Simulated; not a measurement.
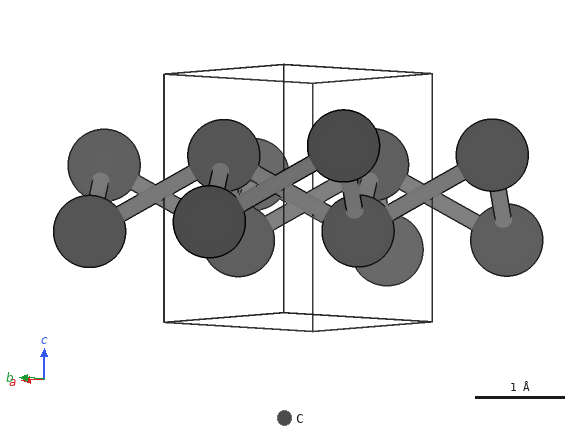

Starting structure of solid C (a generated structure, set up in Pmmn) (coarse preliminary run). A ball-and-stick model of the cell of the calculation, seen from a free direction.

Level of theory: DFT PBE, scalar-relativistic, plane waves, PAW.

The input:
```yaml
crystal:
  lattice:
    - [2.0665087, 0.0, 0.0]
    - [0.0, 2.24219272, 0.0]
    - [0.0, 0.0, 2.82551919]
  atoms:
    - { symbol: C, position: [0.0, 0.5, 0.34772113] }
    - { symbol: C, position: [0.5, 0.0, 0.65227887] }
basis:
  ecutwfc: 420
kpoints:
  mp_grid: { grid: [8, 8, 6] }
hamiltonian:
  xc: pbe
scf:
  occupations: { method: gaussian, width: 0.1 }
  lower_state_search: "off"
output:
  forces: true
  stress: true
  eigenvalues: true
relax:
  adjacent_minimum: "off"
  f_tol: 0.04
  max_steps: 70
  cell: { stress_tol: 0.4 }
```

Run as
```bash
dft run input.yaml --threads 1 --pin off --max-ram 2560MiB --backend cpu --events-out ev --progress --plain --runs-dir out
```

What does the optimiser find from here?

Answer. The energy falls by 1492 meV per atom in 12 accepted moves (14 points after the start). The largest force component goes from 2.5 to 0.00011 eV/Å. Pressure: 25.88 GPa at the start and 0.08 GPa at the end. The SCF was repeated twice at an unchanged geometry on a basis and grid sized afresh for the cell, which shifted the energy by 20.4 meV per atom at most. The largest moves relative to the cell, 0.50 Å, are those of C1 and C2. C1 goes along +c. The drawn cell changes as follows: a 2.067 → 2.292 Å (+10.9 %), b 2.242 → 2.292 Å (+2.2 %), c 2.826 → 3.252 Å (+15.1 %); the volume changes by +30.5 %. Near-neighbour distances that change, for instance: C1–C2 1.751 → 1.621 Å. Bond angles that change, for instance: C2–C1–C2 121.1° → 180.0°, C2–C1–C2 72.3° → 90.0°, C2–C1–C2 79.6° → 90.0°. The space group (tolerance 0.01 Å) goes from Pmmn (No. 59) to P4/mmm (No. 123).

History of the run:

```json
{"step": "0", "E − E(0), meV/atom": "0.00", "largest force component, eV/Å": "2.4766", "pressure, GPa": "25.88", "volume, Å³/atom": "6.546", "note": ""}
{"step": "1", "E − E(0), meV/atom": "-271.50", "largest force component, eV/Å": "3.3740", "pressure, GPa": "6.94", "volume, Å³/atom": "7.037", "note": ""}
{"step": "2", "E − E(0), meV/atom": "-519.97", "largest force component, eV/Å": "3.5141", "pressure, GPa": "-6.15", "volume, Å³/atom": "7.508", "note": ""}
{"step": "3", "E − E(0), meV/atom": "-874.32", "largest force component, eV/Å": "2.4772", "pressure, GPa": "-27.21", "volume, Å³/atom": "8.314", "note": ""}
{"step": "4", "E − E(0), meV/atom": "-1217.85", "largest force component, eV/Å": "1.3953", "pressure, GPa": "-10.86", "volume, Å³/atom": "8.158", "note": ""}
{"step": "5", "E − E(0), meV/atom": "-1414.78", "largest force component, eV/Å": "0.3877", "pressure, GPa": "1.82", "volume, Å³/atom": "8.073", "note": ""}
{"step": "6", "E − E(0), meV/atom": "-1446.26", "largest force component, eV/Å": "0.2593", "pressure, GPa": "-0.28", "volume, Å³/atom": "8.043", "note": ""}
{"step": "7", "E − E(0), meV/atom": "-1467.71", "largest force component, eV/Å": "0.0873", "pressure, GPa": "0.88", "volume, Å³/atom": "8.111", "note": ""}
{"step": "8", "E − E(0), meV/atom": "-1467.62", "largest force component, eV/Å": "0.0420", "pressure, GPa": "-1.50", "volume, Å³/atom": "8.156", "note": ""}
{"step": "9", "E − E(0), meV/atom": "-1467.91", "largest force component, eV/Å": "0.0027", "pressure, GPa": "-0.08", "volume, Å³/atom": "8.148", "note": ""}
{"step": "10", "E − E(0), meV/atom": "-1488.26", "largest force component, eV/Å": "0.0027", "pressure, GPa": "2.76", "volume, Å³/atom": "8.148", "note": "same geometry, new basis"}
{"step": "11", "E − E(0), meV/atom": "-1489.70", "largest force component, eV/Å": "0.0580", "pressure, GPa": "-0.50", "volume, Å³/atom": "8.553", "note": ""}
{"step": "12", "E − E(0), meV/atom": "-1489.87", "largest force component, eV/Å": "0.0003", "pressure, GPa": "0.00", "volume, Å³/atom": "8.543", "note": ""}
{"step": "13", "E − E(0), meV/atom": "-1489.86", "largest force component, eV/Å": "0.0001", "pressure, GPa": "0.00", "volume, Å³/atom": "8.544", "note": ""}
{"step": "14", "E − E(0), meV/atom": "-1491.95", "largest force component, eV/Å": "0.0001", "pressure, GPa": "0.08", "volume, Å³/atom": "8.544", "note": "same geometry, new basis"}
```

Final geometry:

```
C
1.0
     2.29228    0.00000    0.00000
     0.00000    2.29229    0.00000
     0.00000    0.00000    3.25221
C
2
Direct
  0.00000 0.50000 0.50000
  0.50000 0.00000 0.50000
```

After the run, drawn alike:

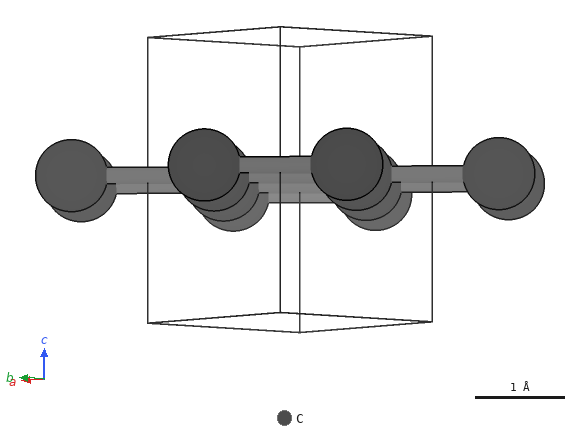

Limits of the set-up: the k-point mesh may be coarse for a cell with partly filled bands.

Cost: the PBE cell relaxation behind this (2 atoms in its input) took 36 s of wall time on one thread of Intel Xeon at 2.5 GHz (Skylake/Cascade Lake), with a peak memory of 0.3 GiB. The host was shared with other jobs. The program was a development build.
